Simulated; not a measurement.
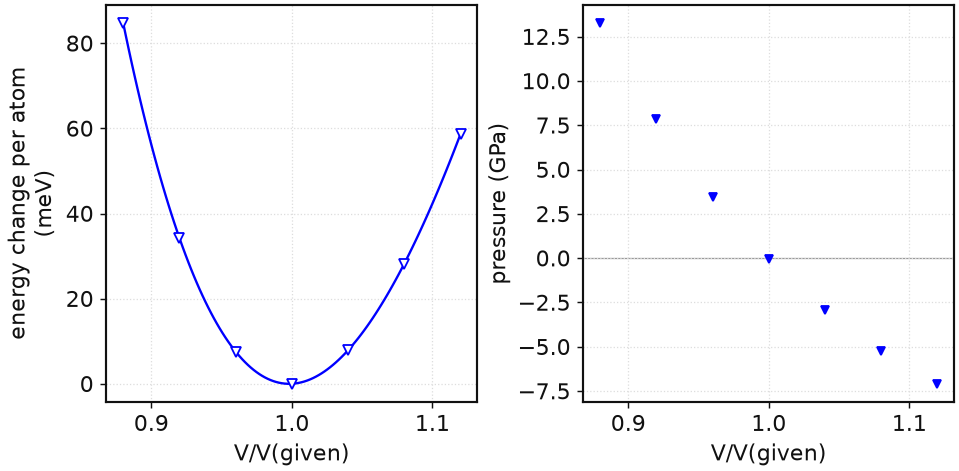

The plot gives the computed energy change per atom and pressure against V/V(given) for As, space group Fm-3m (No. 225).

The given structure:
```
As
1.0
     0.00000    2.13050    2.13050
     2.13050    0.00000    2.13050
     2.13050    2.13050    0.00000
As
1
Direct
  0.00000 0.00000 0.00000
```

Method: plane-wave DFT, scalar-relativistic PAW made under PBE with cores redone for the functional, no dispersion; the given relaxed cell is scaled uniformly, energy at zero smearing counts from the unscaled cell, pressure at the given Fermi-Dirac smearing is positive in compression. Level: PBE, no spin polarisation.

```tsv
setting	value
wave cutoff	420 eV
smearing width	0.1 eV
k mesh	21×21×21
```

V(given) is 19.34 Å³/atom.

### How stiff is the solid, and where is its volume at rest?

A third-order Birch–Murnaghan fit gives V0 = 19.31 Å³/atom, B0 = 80.2 GPa and B′ = 4.3.

### How does the pressure vary with V/V(given)?

It falls from 13.26 GPa at V/V(given) 0.88 to −7.09 GPa at 1.12, and changes sign near 1.00.

Time and hardware: 7 timed runs behind this (PBE equation of state) took 5.9 to 7.7 s of wall time each (median 6.6 s), on one thread (processor not recorded). The program was a development build.
